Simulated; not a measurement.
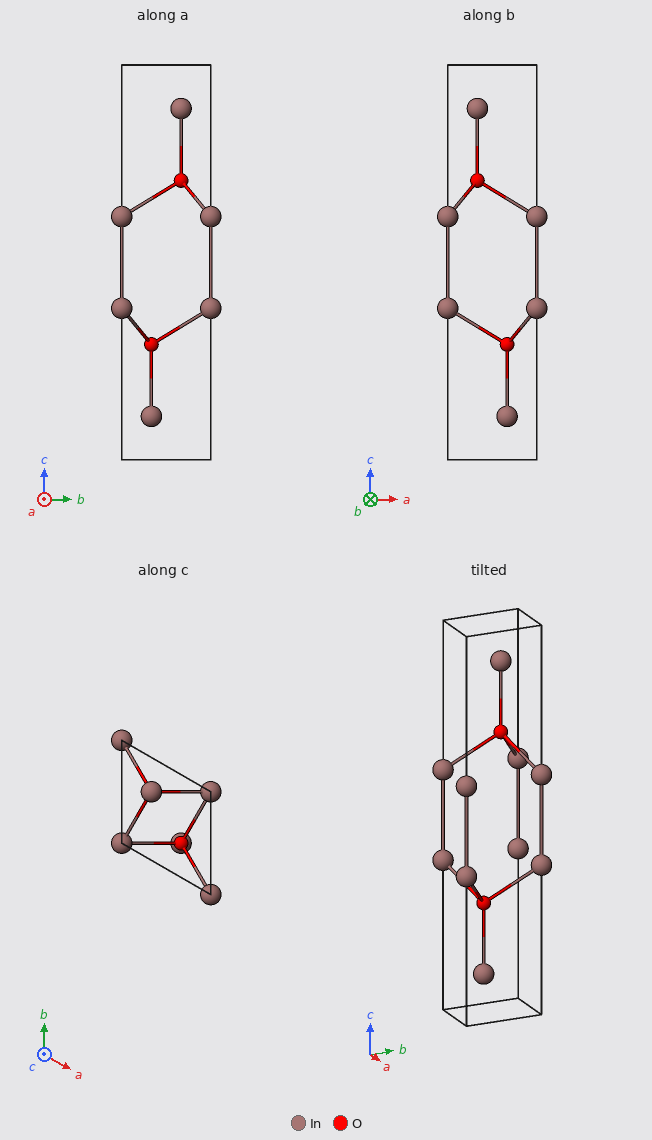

This ball-and-stick model is shown along the a axis, along the b axis, along the c axis and slightly off an axis. The lines enclose the conventional unit cell; boundary atoms appear with their images.

Lattice parameters: a = 3.1533 Å, b = 3.1533 Å, c = 12.1081 Å, α = 90.000°, β = 90.000°, γ = 120.000°.

**Put the structure into a CIF with its space group and independent sites, with free fractional coordinates to two decimals.**

```cif
data_structure
_symmetry_space_group_name_H-M 'P -3 m 1'
_symmetry_Int_Tables_number 164
_cell_length_a 3.1533
_cell_length_b 3.1533
_cell_length_c 12.1081
_cell_angle_alpha 90.000
_cell_angle_beta 90.000
_cell_angle_gamma 120.000
_cell_volume 104.27
loop_
_atom_site_label
_atom_site_type_symbol
_atom_site_symmetry_multiplicity
_atom_site_Wyckoff_symbol
_atom_site_fract_x
_atom_site_fract_y
_atom_site_fract_z
_atom_site_occupancy
In1 In 2 c 0.00 0.00 0.38 1
In2 In 2 d 0.6667 0.3333 0.11 1
O1 O 2 d 0.6667 0.3333 0.29 1
```

The initial geometry was a structure type filled with these elements by a generator (whether the compound takes this form wasn't checked). The cell was then strained or its atoms displaced on purpose. It was run through an electronic-structure code as a DFT input.

Timing: the LDA phonon run behind this took 2.3 min (wall time) on 2 threads of Intel Xeon 6975P-C (Granite Rapids), with a peak memory of 2.6 GiB. Command: `dft run input.yaml --threads 2 --pin off --max-ram 7168MiB --backend cpu --events-out ev --progress --plain --runs-dir out`. The host was shared with other jobs. The program was a development build.
